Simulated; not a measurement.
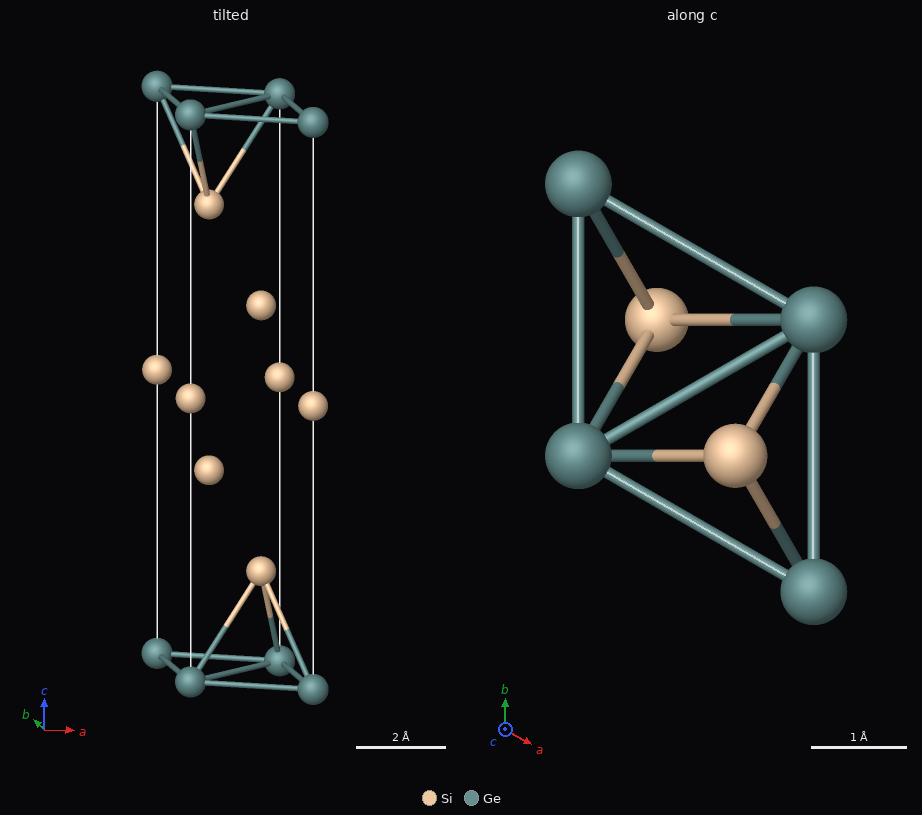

We look at a ball-and-stick model of the crystal slightly off an axis and along the c axis. The conventional unit cell is outlined; an atom on or near a face, edge or corner is repeated at each equivalent position. Cell: a = 2.86 Å, b = 2.86 Å, c = 13.18 Å, α = 90.00°, β = 90.00°, γ = 120.00°.

Starting structure: a structure type filled with these elements by a generator (whether the compound takes this form wasn't checked). Earlier steps of the study, as a rule a relaxation of our own, may have changed the cell and positions, so they can lie some per cent off the listed ones. It went into a calculation with the program.

Q: What can be read from this drawing?

A: Chemical formula Si$_{5}$Ge. It is primitive hexagonal, space group P-3m1 (No. 164). With Z = 1, the cell contains 5 Si, 1 Ge.

The calculation: unnamed code, DFT PBE, scalar-relativistic, plane waves, PAW, with wavefunction cutoff 420 eV, an 18×18×4 grid in reciprocal space, Gaussian smearing of 0.1 eV, no spin polarisation.

Q: Classify it as metallic or gapped, with the value.

A: No gap: in this calculation bands cross the Fermi level.

Q: Give the Bader charge of each element.

A: Si -0.01 e; Ge +0.05 e.

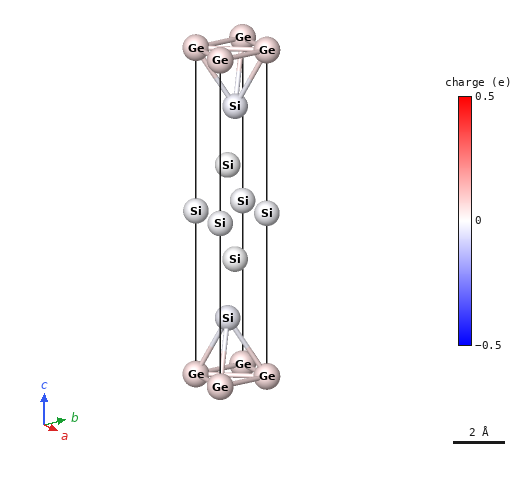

The atoms coloured by those charges. The run's cell of 6 atoms is drawn.

Q: Is this an equilibrium geometry for the method given?

A: Yes. All forces vanish to within 0.01 eV/Å. The pressure is 0.0 GPa, close to zero.

The PBE single point behind this (6 atoms in its input) took 2.3 min on one thread of AMD EPYC (Zen 3), with a peak memory of 0.71 GiB. Command: `dft run input.yaml --threads 1 --pin off --max-ram 2560MiB --backend cpu --events-out ev --progress --plain --runs-dir out`. The host was shared, and the program was a development build.
